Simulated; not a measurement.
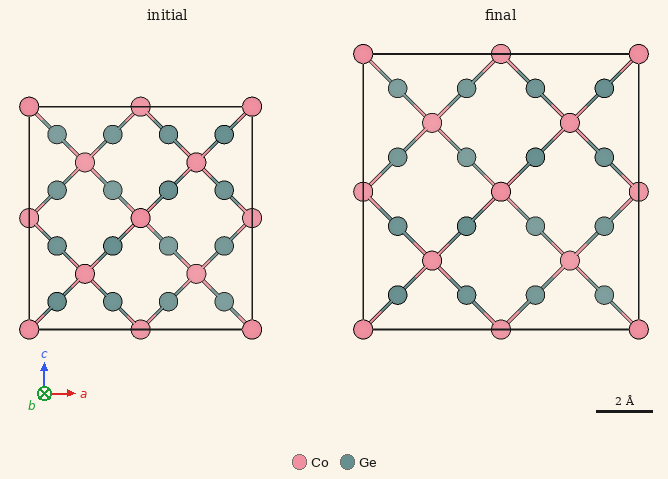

The structure of crystalline CoGe₂ (a generated structure, set up in Fd-3m) (coarse preliminary run) before (left) and after (right) a relaxation, at one scale.

The picture is a ball-and-stick view of the conventional cell (4 times the calculation's cell), seen along the b axis. Lengths and directions refer to the drawn axes.

All numbers below come from DFT PBE, scalar-relativistic, plane waves, PAW.

Input
```yaml
crystal:
  lattice:
    - [0.0, 4.02844593, 4.02844593]
    - [4.02844593, 0.0, 4.02844593]
    - [4.02844593, 4.02844593, 0.0]
  atoms:
    - { symbol: Co, position: [0.0, 0.0, 0.0], spin: 3.0 }
    - { symbol: Co, position: [0.25, 0.25, 0.25], spin: 3.0 }
    - { symbol: Ge, position: [0.125, 0.125, 0.125] }
    - { symbol: Ge, position: [0.625, 0.125, 0.125] }
    - { symbol: Ge, position: [0.125, 0.125, 0.625] }
    - { symbol: Ge, position: [0.125, 0.625, 0.125] }
basis:
  ecutwfc: 420
kpoints:
  mp_grid: { grid: [4, 4, 4] }
hamiltonian:
  xc: pbe
scf:
  occupations: { method: gaussian, width: 0.1 }
  lower_state_search: "off"
output:
  forces: true
  stress: true
  eigenvalues: true
  populations: true
magnetization:
  spin_polarized: true
relax:
  adjacent_minimum: "off"
  f_tol: 0.04
  max_steps: 70
  cell: { stress_tol: 0.4 }
```

Launched with:
```bash
dft run input.yaml --threads 1 --pin off --max-ram 2560MiB --backend cpu --events-out ev --progress --plain --runs-dir out
```

Question: Summarise the run.

Answer: No atom moves by more than 0.005 Å relative to the cell. Cell: a = b = c 8.057 → 9.963 Å (+23.7 %). Volume +89.1 %. Among the contacts that change: Co1–Ge3 1.744 → 2.157 Å. The space group stays Fd-3m (No. 227). After 7 accepted moves (9 points after the start) the energy has fallen by 20.430 eV per cell of the calculation. All forces vanish by symmetry, so only the cell relaxes. The pressure goes from 96.62 to 0.27 GPa. The SCF was repeated twice at an unchanged geometry on a basis and grid sized afresh for the cell, which shifted the energy by 1.314 eV per cell of the calculation at most. The program noted that the starting moments weren't kept.

Time and hardware: the PBE cell relaxation behind this (6 atoms in its input) took 2.2 min (wall time) on one thread of Intel Xeon at 2.7 GHz, with a peak memory of 0.67 GiB. The host was shared with other jobs. The program was a development build.
